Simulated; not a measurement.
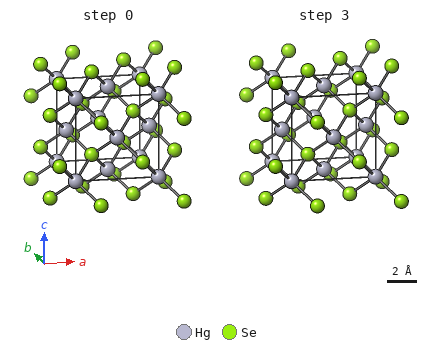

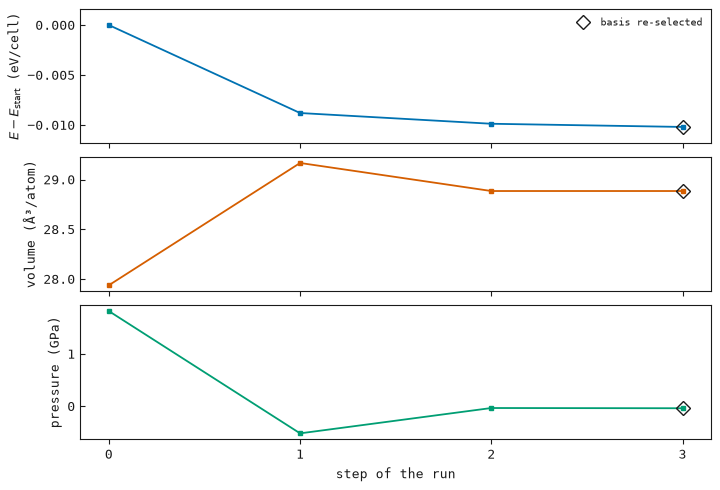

First and last geometry of a relaxation of solid HgSe (built on the BeS-216 type type), with the history of the run. Style: ball-and-stick. Shown: the conventional cell (4 times the calculation's cell), slightly off an axis. Lengths and directions refer to the drawn axes.

Computed with DFT, PBEsol, plane waves, PAW. Settings: plane-wave cutoff 420 eV; k-point mesh 6 × 6 × 6; occupations fermi dirac; smearing width 0.03 eV; no spin polarisation; cell and atoms relaxed; force threshold 0.01 eV/Å; at most 120 steps.

### Did the run converge, and what did it change?

It converged. The energy falls by 10.2 meV per cell of the calculation in 2 accepted moves (3 points after the start). All forces vanish by symmetry, so only the cell relaxes. The pressure goes from 1.82 to −0.04 GPa. The SCF was repeated once at an unchanged geometry on a basis and grid sized afresh for the cell, which shifted the energy by 0.3 meV per cell of the calculation at most. No atom moves by more than 0.005 Å relative to the cell. The drawn cell changes as follows: a = b = c 6.069 → 6.136 Å (+1.1 %); the volume changes by +3.4 %. Among the contacts that change: Hg–Se 2.628 → 2.657 Å. The space group stays F-43m (No. 216).

The PBEsol relaxation behind this (2 atoms in its input) took 2.3 s (wall time) on 2 threads of AMD EPYC 7R13 (Zen 3), with a peak memory of 0.54 GiB. Launch command: `dft run input.yaml --threads 2 --pin off --max-ram 20275MiB --backend cpu --events-out ev --progress --plain --runs-dir out`. The host was shared, and the program was a development build.
